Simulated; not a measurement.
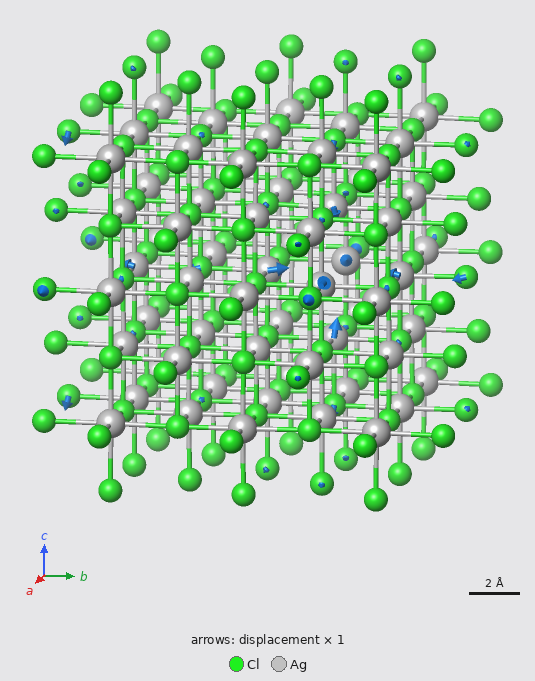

This is a relaxation of a defect cell of composition Cl31Ag32. The starting structure is drawn; blue arrows show the displacements, at their true length.

Style: ball-and-stick. Shown: the cell of the calculation (origin shifted), slightly off an axis.

All numbers below come from DFT, PBEsol, PAW, plane waves. Settings: plane-wave cutoff 420 eV; k-point mesh 1 × 1 × 1; mesh shifted by (0.25, 0.25, 0.25); collinear spin; atoms relaxed in a fixed cell; force threshold 0.03 eV/Å; at most 80 steps.

Which element moves most?

Answer. Silver: up to 0.90 Å, against 0.63 Å for chlorine.

Describe the change and its energy.

Answer. The largest move is that of an Ag atom, 0.90 Å roughly along +b. By element the largest moves are Ag 0.90 Å, Cl 0.63 Å. The cell doesn't change. Near-neighbour distances that change, for instance: Ag–Cl 2.763 → 4.227 Å, Ag–Cl 2.752 → 4.212 Å, Ag–Ag 3.823 → 2.769 Å, Ag–Ag 3.794 → 2.761 Å. Near contacts open, among them: Ag–Cl (2.75 → 4.21 Å), Ag–Cl (2.76 → 4.22 Å), Ag–Cl (2.76 → 4.23 Å). Bond angles that change, for instance: Cl–Ag–Cl 178.1° → 140.4°, Cl–Ag–Cl 178.4° → 140.8°, Cl–Ag–Cl 177.5° → 140.8°. The energy falls by 1.620 eV per cell of the calculation in 12 accepted moves (15 points after the start). The largest force component goes from 0.21 to 0.023 eV/Å. The line search rejected the trial step at point 10 of the run, counted from 0. 2 steps only repeated the SCF at the same geometry. The program noted that the starting moments weren't kept. The run took 16 s on 1 × NVIDIA GB200 with 8 threads of Arm Neoverse-V2, peak memory 2.1 GiB.
